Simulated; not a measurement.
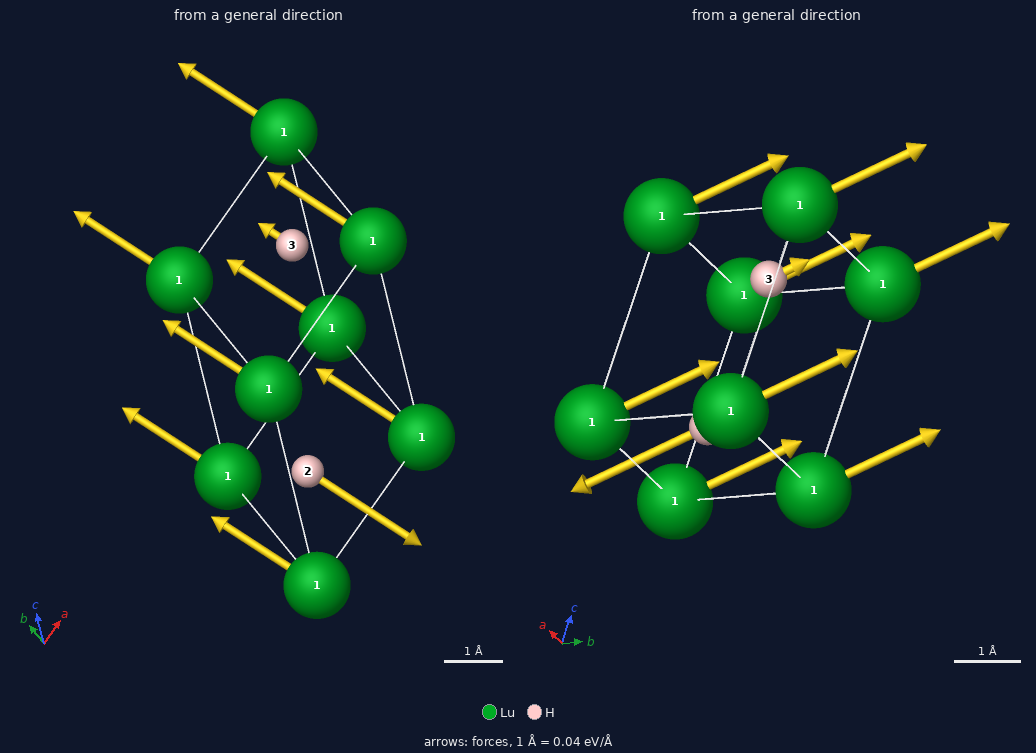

Drawn in the spheres-only manner and seen from two general directions. The lines enclose the simulation cell; boundary atoms appear with their images. The arrows are the computed forces on the atoms.

System: LuH$_{2}$. Electronic-structure method: DFT PBE, scalar-relativistic, plane waves, PAW. Parameters: plane waves up to 420 eV, k-points on a 12×12×12 grid, Gaussian smearing of 0.05 eV, no spin polarisation.

### Is the structure at rest?

No. The atoms still feel forces of up to about 0.084 eV/Å, above a usual threshold of 0.01 to 0.03 eV/Å.

### Find the atom with the largest force.

H2, about 0.084 eV/Å.

Starting structure: a structure type known for this compound. The cell was then strained or its atoms displaced on purpose. A calculation with the program used it as input.

The PBE single point behind this (3 atoms in its input) took 11 s of wall time on 2 threads of Arm Neoverse V2, with a peak memory of 0.43 GiB. The host was shared with other jobs. The program was a development build.
